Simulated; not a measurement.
# Ta: band-structure calculation

The run: band-structure calculation of Ta (I4₁/amd, 2 atoms in the cell). Method and program: DFT, PBE, PAW with the program's default frozen-core files, scalar-relativistic, no spin polarisation.

It belongs to a series of runs on one base structure; here: volume scaled by 0.52, PAW files. Figures and captions count atoms from 1; the log counts them from 0 in places.

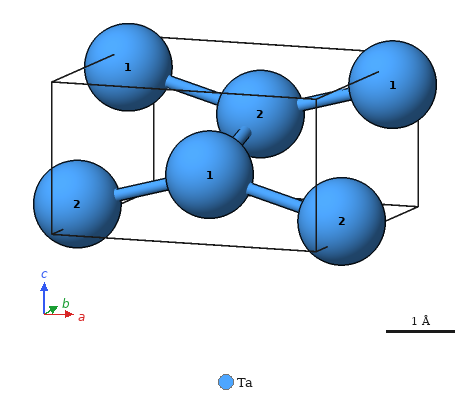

The input geometry (ball-and-stick view of the cell 2 times as large as that of the calculation, set on its symmetry axes, seen slightly off an axis; atoms are numbered from 1 in the order of the input).

### Summary

- outcome: converged
- space group (tolerance 0.01 Å): I4₁/amd (141)
- electrons treated: 26
- free energy: −19850.3982 eV
- Fermi energy: 35.140 eV
- pressure: 372.66 GPa
- electronic character: metal
- largest force (length of the vector): under 0.001 eV/Å
- hardware: 1 thread of Arm Neoverse V1, 24 GiB of memory available, shared host
- wall time: 12 s
- peak memory: 0.38 GiB

### Remarks

Spin–orbit coupling is left out, which matters for Ta. The cell is under a pressure of 373 GPa at this level, so it is not at its volume of zero pressure.

### Input
```yaml
crystal:
  lattice:
    - [-2.1084615846, 2.1084615846, 1.1512227636]
    - [2.1084615846, -2.1084615846, 1.1512227636]
    - [2.1084615846, 2.1084615846, -1.1512227636]
  atoms:
    - { symbol: Ta, position: [-0.375, -0.125, -0.25] }
    - { symbol: Ta, position: [0.375, 0.125, 0.25] }
kpoints:
  mp_grid: { grid: [17, 17, 17] }
  band_path:
    path:
      - [0.0, 0.0, 0.0]
      - [0.0, 0.0, 0.5]
      - [-0.5, 0.5, 0.5]
      - [0.0, 0.0, 0.0]
      - [0.3245293546, 0.3245293546, -0.3245293546]
      - [-0.3245293546, 0.6754706454, 0.3245293546]
      - [-0.5, 0.5, 0.5]
      - [0.0, 0.0, 0.5]
      - [0.25, 0.25, 0.25]
    npoints: 8
scf:
  occupations: { method: fermi_dirac, width: 0.1 }
hamiltonian:
  xc: pbe
  pseudopotentials: { kind: paw }
output:
  forces: true
  stress: true
  eigenvalues: true
  populations: true
  dos: { projected: true, de: 0.2, e_range: [-14, 8] }
  write_density: true
  write_potential: true
  elf: true
  volumetric_format: npy
```

Launch command:
```bash
dft run input.yaml --threads 1 --pin off --max-ram 2048MiB --backend cpu --events-out ev --progress --plain --runs-dir out
```

### Log
```
Engine: dft, aarch64-unknown-linux-gnu
Pseudopotentials: kind: paw
Pseudopotential: Ta, paw, valence charge 13, recommended cutoff 420 eV (normal), Ta.paw
Functional definition: PBE
  parameter kappa = 0.804
  parameter beta = 0.06672455060314922
  exchange = pbe_x(kappa = kappa, mu = beta*pi^2/3)
  correlation = pbe_c(beta = beta)
Crystal: 2 atoms, lattice volume = 20.472 Å³
Basis set: ecut = 420 eV, 407 PW (Γ), exchange–correlation on 48×48×48 points (8 copies of the dense FFT grid, shifted against one another)
Bands: 17, of which v1, the nominal top of the filled ones, is band 13 counted from 1 (12 counted from 0)
Symmetry: 16 space group operations
Space group: I41/amd (ITA 141), of the structure as read, at distance tolerance 2.7e-5 Å
k-points: 405 of 4913
Non-local potential: Ta, projectors of the file, l = 0: 3, l = 1: 2, l = 2: 2, l = 3: 1
PAW form: soft (Blöchl's): semilocal exchange-correlation on the pseudo side does not see the compensation charge
PAW one-centre angular grid: Ta, 590 points (default); XC on 64 Gauss nodes
Initial density: superposition of atomic densities (neutral atoms: chi_scale 0, normalization atom), corrected by the library's trained network
Initial wavefunctions: pseudopotential atomic-orbital guess
Functional: x = pbe(κ = 0.804, μ = 0.2195149727645171), c = pbe(β = 0.06672455060314922)
SCF iter   1: F=—  HF=-19850.818636 eV  |F-HF|=—  |Δ(HF+E_count)|=         —  Δρ=1.01e-1  dr2=1.19e0  ethr=1.77e-3  ⟨swp⟩=5.7  Hψ=36228  notcnv=0
preconditioner: auto → none  [metal: Δε(μ)=0.003 eV  Ē_g=8.387 eV  σ=0.100 eV  W_gap=0.01  n_scr=4 (ndim 8)  ℏωp=26.0 eV  f_vac=0.000  D(μ)=0.88/eV (n_scr^D=4)  sad-step TF]
SCF iter   2: F=—  HF=-19850.556818 eV  |F-HF|=—  |Δ(HF+E_count)|=   2.62e-1  Δρ=6.22e-2  dr2=4.61e-1  ethr=1.77e-3  ⟨swp⟩=2.0  Hψ=11526  notcnv=0
SCF iter   3: F=—  HF=-19850.398816 eV  |F-HF|=—  |Δ(HF+E_count)|=   1.58e-1  Δρ=2.83e-3  dr2=7.48e-4  ethr=1.77e-3  ⟨swp⟩=2.2  Hψ=10583  notcnv=0
SCF iter   4: F=—  HF=-19850.398221 eV  |F-HF|=—  |Δ(HF+E_count)|=   5.95e-4  Δρ=4.21e-4  dr2=2.69e-5  ethr=2.88e-6  ⟨swp⟩=2.3  Hψ=13859  notcnv=0
SCF iter   5: F=—  HF=-19850.398207 eV  |F-HF|=—  |Δ(HF+E_count)|=   1.47e-5  Δρ=5.61e-5  dr2=2.01e-7  ethr=1.03e-7  ⟨swp⟩=2.0  Hψ=12037  notcnv=0
SCF iter   6: F=-19850.398207 eV  HF=-19850.398207 eV  |F-HF|=6.04e-10  |Δ(HF+E_count)|=   2.16e-8  Δρ=8.35e-6  dr2=3.97e-9  ethr=3.85e-10  ⟨swp⟩=10.2  Hψ=49158  notcnv=0
SCF 1 converged in 6 iterations: F = -19850.398207 eV  dr2 = 3.97e-9
  greatest PAW one-centre occupation: 1.000 electrons in one spin orbital (limit 2), on the Ta atom at site 1 (counted from 0), in its partial waves of l = 0
NSCF: frozen V_eff on 65 k-points
SCF converged after 6 iterations
Free energy (F): -19850.398207 eV
Harris-Foulkes:  -19850.398207 eV  (|F-HF|=6.04e-10)
Internal energy: -19850.367677 eV  (E = F + TS)
E sigma→0 (E₀):  -19850.382942 eV
Entropy (-TS):   -0.030530 eV (-15.265 meV/atom)
Fermi energy:    35.139829 eV
--- Per-component energies (eV) ---
  E_band       = 182.157751
  E_kinetic    = 800.443302
  E_local      = -479.600828  (includes V_loc(G=0)·N_el)
  E_nonlocal   = 54.428313
  E_hartree    = 241.431385
  E_xc         = -455.588454
  E_vxc        = -432.823278  (∫ρ·V_xc dr)
  E_paw        = -16807.925419  (= ΣΔE_a)
  E_vpaw       = -243.154028  (= ΣTr[D̂ρ^β])
  E_aug_tail   = 0.000362  (compensation charges beyond the density's cutoff)
  E_ewald      = -3203.556338
  E_smearing   = -0.030530  (= −TS)
  E_closure    = 0.000000  (closes the sum)
  Σ components = -19850.398207   (vs F -19850.398207, Δ=0.00e0)
--- Forces (eV/Å), atoms counted from 1 ---
  atom   1  Ta     0.00000000     0.00000000     0.00000000
  atom   2  Ta    -0.00000000     0.00000000    -0.00000000
  max |Σ_I F_I| component: 2.08e-17 eV/Å
--- Stress (GPa, compression-positive) ---
      372.645554       0.000000      -0.000000
        0.000000     372.645554       0.000000
       -0.000000      -0.000000     372.700169
  P = ⅓ Tr σ = 372.6638 GPa (3726.638 kbar)
--- Band table (eV; the first three rows and the last of 405) ---
  k-point 0: bands = ["-33.5866", "-31.4505", "-2.2659", "-2.2659", "2.9685", "3.0367", "3.3085", "3.3085", "24.2538", "25.3272", "29.1739", "30.1695", "31.4584", "38.4420", "38.4420", "39.0734", "39.0734"]
  k-point 1: bands = ["-33.5696", "-31.4699", "-2.2386", "-2.2338", "2.8588", "3.0401", "3.2295", "3.3553", "24.3759", "25.4651", "29.2768", "30.1129", "31.3976", "38.5120", "38.5774", "39.1793", "39.2126"]
  k-point 2: bands = ["-33.5190", "-31.5271", "-2.1558", "-2.1380", "2.6109", "3.0012", "3.0505", "3.4190", "24.7378", "25.8620", "29.5825", "29.9592", "31.2424", "38.7190", "38.9646", "39.4899", "39.5963"]
  k-point 404: bands = ["-32.5145", "-32.4962", "-3.6453", "-3.6094", "2.9081", "2.9235", "4.0773", "4.1250", "28.7588", "28.8301", "32.3335", "32.4119", "36.2879", "37.0441", "38.1235", "38.7096", "41.1011"]
--- Löwdin populations: 2 sites ---
  site symbol       q [e]
     0     Ta     12.9627
     1     Ta     12.9627
  spilling = 0.002870 (of n_electrons = 26.000000)
```

### File rho_z.tsv
```
# z_ang	rho[e/angstrom^3]
# format = dft-planar-average/11
# lattice	-2.108461585	2.108461585	1.151222764
# lattice	2.108461585	-2.108461585	1.151222764
# lattice	2.108461585	2.108461585	-1.151222764
# sites	2
# site	73	-0.000000000	-1.054230792	-0.287805691
# site	73	0.000000000	1.054230792	0.287805691
0.000000	9.465028e-1
0.133180	1.005348e0
0.266361	1.151137e0
0.399541	1.313321e0
0.532722	1.431881e0
0.665902	1.491496e0
0.799083	1.507793e0
0.932263	1.491496e0
1.065444	1.431881e0
1.198624	1.313321e0
1.331805	1.151137e0
1.464985	1.005348e0
1.598166	9.465028e-1
1.731346	1.005348e0
1.864527	1.151137e0
1.997707	1.313321e0
2.130888	1.431881e0
2.264068	1.491496e0
2.397249	1.507793e0
2.530429	1.491496e0
2.663609	1.431881e0
2.796790	1.313321e0
2.929970	1.151137e0
3.063151	1.005348e0
```

### File v_z.tsv
```
# z_ang	v_es[eV]	v_tot[eV]
# format = dft-planar-average/11
# xc	pbe
# density_cutoff_ev	1680
# datasets	Ta=:simpson_from_first_knot:soft
# lattice	-2.108461585	2.108461585	1.151222764
# lattice	2.108461585	-2.108461585	1.151222764
# lattice	2.108461585	2.108461585	-1.151222764
# sites	2
# site	73	-0.000000000	-1.054230792	-0.287805691
# site	73	0.000000000	1.054230792	0.287805691
0.000000	1.854060e1	3.559387e0
0.133180	1.814722e1	2.992056e0
0.266361	1.699849e1	1.398205e0
0.399541	1.525101e1	-8.842842e-1
0.532722	1.336509e1	-3.218209e0
0.665902	1.196000e1	-4.894544e0
0.799083	1.144534e1	-5.496287e0
0.932263	1.196000e1	-4.894544e0
1.065444	1.336509e1	-3.218209e0
1.198624	1.525101e1	-8.842842e-1
1.331805	1.699849e1	1.398205e0
1.464985	1.814722e1	2.992056e0
1.598166	1.854060e1	3.559387e0
1.731346	1.814722e1	2.992056e0
1.864527	1.699849e1	1.398205e0
1.997707	1.525101e1	-8.842842e-1
2.130888	1.336509e1	-3.218209e0
2.264068	1.196000e1	-4.894544e0
2.397249	1.144534e1	-5.496287e0
2.530429	1.196000e1	-4.894544e0
2.663609	1.336509e1	-3.218209e0
2.796790	1.525101e1	-8.842842e-1
2.929970	1.699849e1	1.398205e0
3.063151	1.814722e1	2.992056e0
```

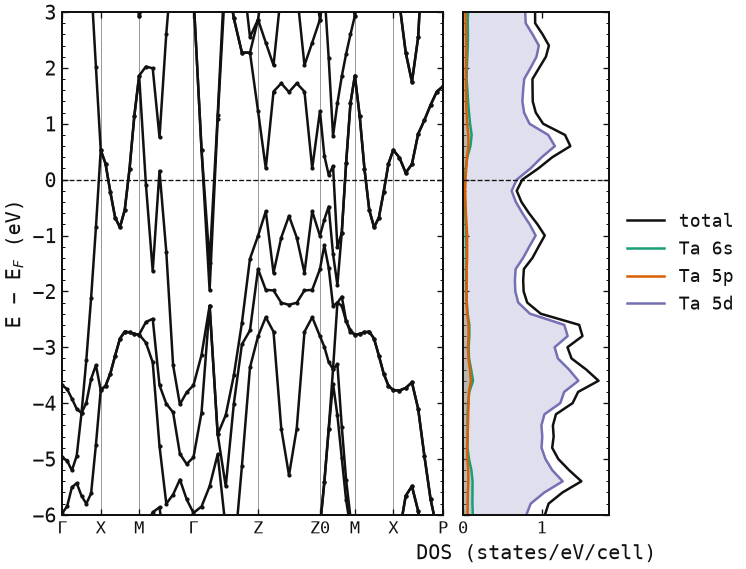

Band structure along Γ–X–M–Γ–Z–Z0–M–X–P and density of states (projected on Löwdin-orthogonalised atomic shells), with energies from the Fermi level. Bands cross the Fermi level: a metal at this level of theory.

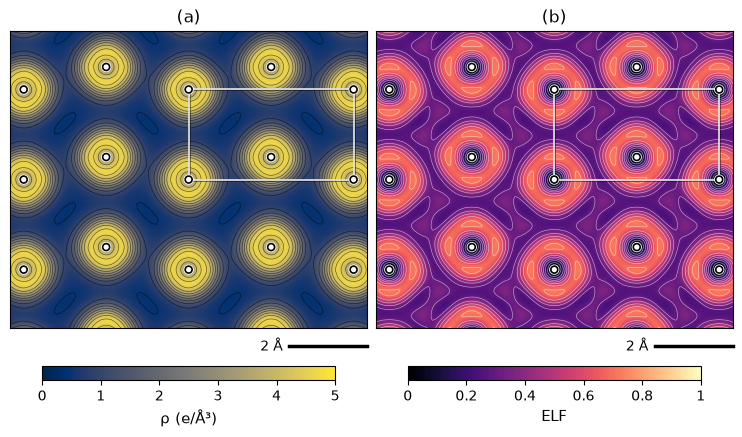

(a) valence pseudo-density; (b) electron localisation function on the (100) plane of the conventional cell. Circles mark the nuclei in the plane (Ta). The section cuts through Ta sites. Ta–Ta (2.19 Å): ρ at the midpoint is about 0.97 e/Å³; the ELF is about 0.25 at the midpoint (no localised pair between them). Ta–Ta (2.30 Å): the density is about 0.79 e/Å³ at the midpoint; the ELF is about 0.25 at the midpoint (no shared electron pair). Away from the nuclei the density in this plane falls to 0.48 e/Å³ at its lowest. The strong features right at Ta lie inside the PAW spheres (semicore, d or f shells) and say nothing about bonding. In a PAW calculation such maps are meaningful between the atoms, not at the nuclei.

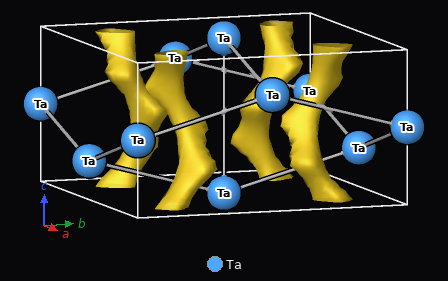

Isosurface of the ELF at 0.4 (yellow), seen slightly off an axis. Only the valence region is drawn (cores and ρ < 0.01 e/Å³ removed). Sticks mark near contacts. The outline is the cell set on symmetry axes. Values along some short contacts: Ta–Ta (2.19 Å): the ELF is about 0.25 at the midpoint (no shared electron pair). Ta–Ta (2.30 Å): the ELF is about 0.25 at the midpoint; no localised pair between them.
